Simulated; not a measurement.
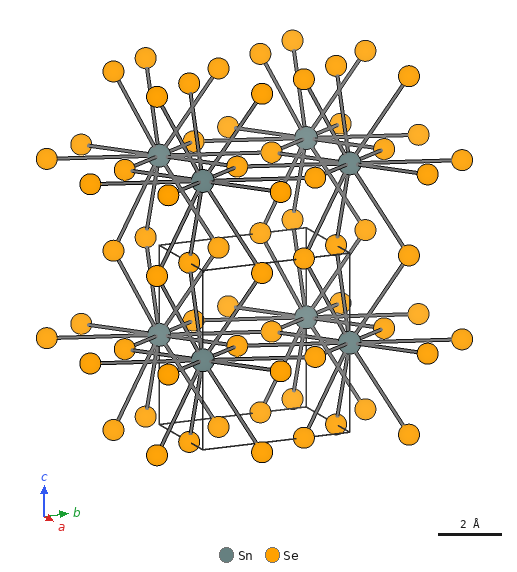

This is the input geometry for a relaxation of a crystal of SnSe$_{5}$ (a generated structure, set up in P-62m) (coarse preliminary run). A ball-and-stick model of the cell of the calculation, repeated 1 × 1 × 2 with one cell outlined, seen slightly off an axis.

Method: DFT PBE, scalar-relativistic, plane waves, PAW.

Input
```yaml
crystal:
  lattice:
    - [6.39903584, 0.0, 0.0]
    - [-3.19951792, 5.5417276, 0.0]
    - [0.0, 0.0, 5.79693592]
  atoms:
    - { symbol: Sn, position: [0.0, 0.0, 0.5] }
    - { symbol: Se, position: [0.33333333, 0.66666667, 0.5] }
    - { symbol: Se, position: [0.0, 0.68848425, 0.0] }
    - { symbol: Se, position: [0.68848425, 0.0, 0.0] }
    - { symbol: Se, position: [0.31151575, 0.31151575, 0.0] }
    - { symbol: Se, position: [0.66666667, 0.33333333, 0.5] }
basis:
  ecutwfc: 420
kpoints:
  mp_grid: { grid: [3, 3, 4] }
hamiltonian:
  xc: pbe
scf:
  occupations: { method: gaussian, width: 0.1 }
  lower_state_search: "off"
output:
  forces: true
  stress: true
  eigenvalues: true
relax:
  adjacent_minimum: "off"
  f_tol: 0.04
  max_steps: 70
  cell: { stress_tol: 0.4 }
```

Command:
```bash
dft run input.yaml --threads 1 --pin off --max-ram 2560MiB --backend cpu --events-out ev --progress --plain --runs-dir out
```

Predict the outcome.

Over 12 accepted moves (15 points after the start) the energy falls by 751 meV per atom. The largest force component goes from 0.66 to 0.037 eV/Å. The pressure goes from −9.04 to −0.23 GPa. The line search rejected the trial steps at points 8, 12 of the run, counted from 0. The SCF was repeated once at an unchanged geometry on a basis and grid sized afresh for the cell, which shifted the energy by 0.3 meV per atom at most. The largest moves relative to the cell, 0.21 Å, are those of Se3, Se4 and Se5. Se5 goes along [1 1 0]. Sn stays in place. Cell: a = b 6.399 → 6.672 Å (+4.3 %), c 5.797 → 3.778 Å (−34.8 %). Volume −29.2 %. Some distances before and after: Se2–Se3 3.643 → 2.895 Å, Sn1–Se3 3.518 → 2.965 Å, Sn1–Se2 3.694 → 3.852 Å. The space group stays P-62m (No. 189).

The structure at the end:

```
Sn Se
1.0
     6.67182    0.00000    0.00000
    -3.33591    5.77797    0.00000
     0.00000    0.00000    3.77774
Sn Se
1 5
Direct
  0.00000 0.00000 0.50000
  0.33333 0.66667 0.50000
  0.00000 0.65749 0.00000
  0.65749 0.00000 0.00000
  0.34251 0.34251 0.00000
  0.66667 0.33333 0.50000
```

The end point in the same view:

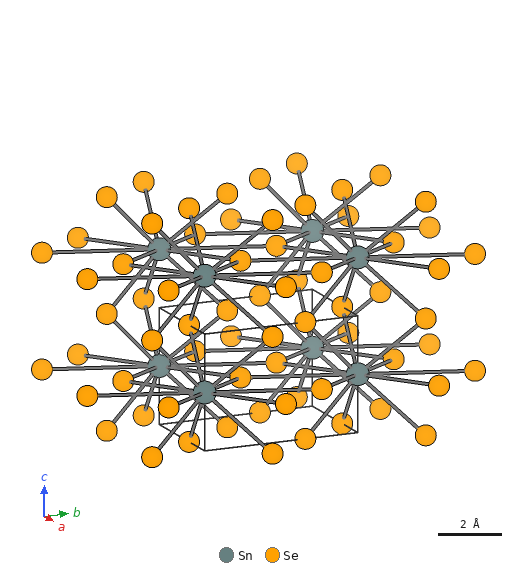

Limits of the set-up: without a dispersion correction the spacing of layers or molecules that only dispersion holds together is unreliable.

Cost: a run of the PBE cell relaxation behind this (6 atoms in its input) took 1.8 min of wall time on one thread of Intel Xeon Platinum 8488C (Sapphire Rapids), with a peak memory of 0.52 GiB. The host was shared with other jobs. The program was a development build.
